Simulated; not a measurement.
```yaml
crystal:
  lattice:
    - [-5.08156, 3.15099, -0.00321]
    - [5.08179, 3.15137, 0.00316]
    - [-0.00015, -3.15114, -5.45578]
  atoms:
    - { symbol: Al, position: [0.91630, 0.41782, 0.83470] }
    - { symbol: Al, position: [0.41629, 0.91780, 0.83469] }
    - { symbol: Al, position: [0.83266, 0.83373, 0.16701] }
    - { symbol: Al, position: [0.33267, 0.33372, 0.16702] }
    - { symbol: Ga, position: [0.33253, 0.33284, 0.66591] }
    - { symbol: Ga, position: [0.83251, 0.83284, 0.66591] }
    - { symbol: Al, position: [0.41430, 0.91619, 0.33112] }
    - { symbol: Al, position: [0.91429, 0.41621, 0.33113] }
    - { symbol: N, position: [0.09992, 0.22444, 0.32498] }
    - { symbol: N, position: [0.59992, 0.72442, 0.32497] }
    - { symbol: N, position: [0.10686, 0.23349, 0.84090] }
    - { symbol: N, position: [0.60683, 0.73349, 0.84090] }
    - { symbol: N, position: [0.52125, 0.14491, 0.16681] }
    - { symbol: N, position: [0.02124, 0.64494, 0.16681] }
    - { symbol: N, position: [0.52724, 0.13811, 0.66591] }
    - { symbol: N, position: [0.02721, 0.63812, 0.66592] }
```

Space group Pm (the run itself found P1); a generated structure, not necessarily the stable one.

Level of theory: DFT PBE, scalar-relativistic, plane waves, PAW.

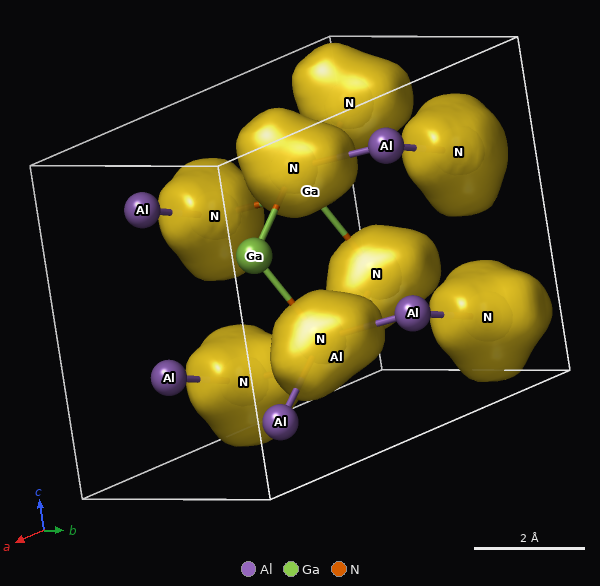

Al$_{3}$GaN$_{4}$. Isosurface of the ELF at 0.7 (yellow), seen at an oblique angle. Core shells and regions of very low density are left out. Sticks mark near contacts.

In a PAW calculation such maps are meaningful between the atoms, not at the nuclei.

Describe the localisation domains.

Answer. The surface consists of eight regions on N in which the atom's valence shell and bonds are merged, counted in one cell of 16 atoms. Any copies at cell faces, edges or corners count once. Along the contacts the grid gives the following. Al–N (1.89 Å): the ELF peaks at about 0.90 between the atoms: a polar covalent bond. Ga–N (1.95 Å): the ELF peaks at about 0.85 in the valence shell of N, 0.7 Å from its nucleus, and is about 0.45 at the midpoint.

Run time: the PBE single point behind this (16 atoms in its input) took 18 s on 4 threads of Arm Neoverse V1, with a peak memory of 0.67 GiB. Launch command: `dft run input.yaml --threads 4 --pin off --max-ram 9216MiB --backend cpu --events-out ev --progress --plain --runs-dir out`. The host was shared with other jobs. The program was a development build.
